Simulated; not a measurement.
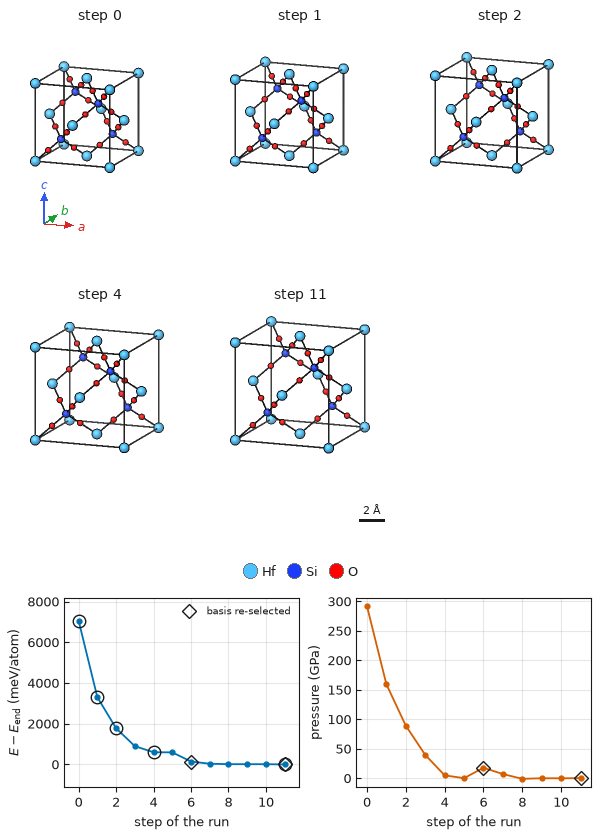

Frames of a relaxation of a crystal of HfSiO4 (a generated structure, set up in F-43m) (coarse preliminary run), marked on the history of the run. Style: ball-and-stick. Shown: the conventional cell (4 times the calculation's cell), slightly off an axis. Lengths and directions refer to the drawn axes.

Method: DFT PBE, scalar-relativistic, plane waves, PAW.

The input:
```yaml
crystal:
  lattice:
    - [0.0, 3.28791324, 3.28791324]
    - [3.28791324, 0.0, 3.28791324]
    - [3.28791324, 3.28791324, 0.0]
  atoms:
    - { symbol: Hf, position: [0.0, 0.0, 0.0] }
    - { symbol: Si, position: [0.75, 0.75, 0.75] }
    - { symbol: O, position: [0.875, 0.375, 0.875] }
    - { symbol: O, position: [0.875, 0.875, 0.375] }
    - { symbol: O, position: [0.875, 0.875, 0.875] }
    - { symbol: O, position: [0.375, 0.875, 0.875] }
basis:
  ecutwfc: 420
kpoints:
  mp_grid: { grid: [4, 4, 4] }
hamiltonian:
  xc: pbe
scf:
  occupations: { method: gaussian, width: 0.1 }
  lower_state_search: "off"
output:
  forces: true
  stress: true
  eigenvalues: true
relax:
  adjacent_minimum: "off"
  f_tol: 0.04
  max_steps: 70
  cell: { stress_tol: 0.4 }
```

Launched with:
```bash
dft run input.yaml --threads 1 --pin off --max-ram 2560MiB --backend cpu --events-out ev --progress --plain --runs-dir out
```

> What happens along the run?

The energy falls by 7069 meV per atom in 9 accepted moves (11 points after the start). The largest force component goes from 22 to 0.00039 eV/Å. The pressure goes from 291.95 to 0.30 GPa. The SCF was repeated twice at an unchanged geometry on a basis and grid sized afresh for the cell, which shifted the energy by 451 meV per atom at most. The largest moves relative to the cell, 0.15 Å, are those of O3, O4, O5 and O6. O4 goes along [1 1 1]. Si and Hf stay in place. The volume changes by +97.4 %, with a = b = c 6.576 → 8.248 Å (+25.4 %). Some distances before and after: Hf1–Si2 2.847 → 3.572 Å, Hf1–O3 1.424 → 1.940 Å, Si2–O3 1.424 → 1.631 Å. The space group stays F-43m (No. 216). Energy changes below include the shifts from bases selected anew. From step 0 to 1: O atoms move most (0.10 Å), volume +15.3 %, energy −3766 meV per atom. From step 1 to 2: volume +14.6 %, energy −1523 meV per atom. From step 2 to 4: O atoms move most (0.03 Å), volume +29.1 %, energy −1181 meV per atom. From step 4 to 11: volume +15.7 %, energy −599 meV per atom.

```tsv
step	E − E(0), meV/atom	largest force component, eV/Å	pressure, GPa	volume, Å³/atom	note
0	0.00	22.3812	291.95	11.848	
1	-3766.44	3.5494	159.52	13.666	
2	-5289.35	2.2150	89.20	15.662	
3	-6169.56	1.0468	39.74	17.902	
4	-6470.79	0.1870	5.01	20.217	
5	-6474.81	0.0376	0.23	20.603	
6	-6926.23	0.3024	17.89	20.603	same geometry, new basis
7	-7033.96	0.2436	7.22	22.073	
8	-7054.85	0.1561	-0.91	23.560	
9	-7056.72	0.0555	0.09	23.366	
10	-7056.68	0.0016	0.00	23.383	
11	-7069.35	0.0004	0.30	23.383	same geometry, new basis
```

Time and hardware: the PBE cell relaxation behind this (6 atoms in its input) took 40 s (wall time) on one thread of Intel Xeon at 2.7 GHz, with a peak memory of 0.4 GiB. The host was shared, and the program was a development build.
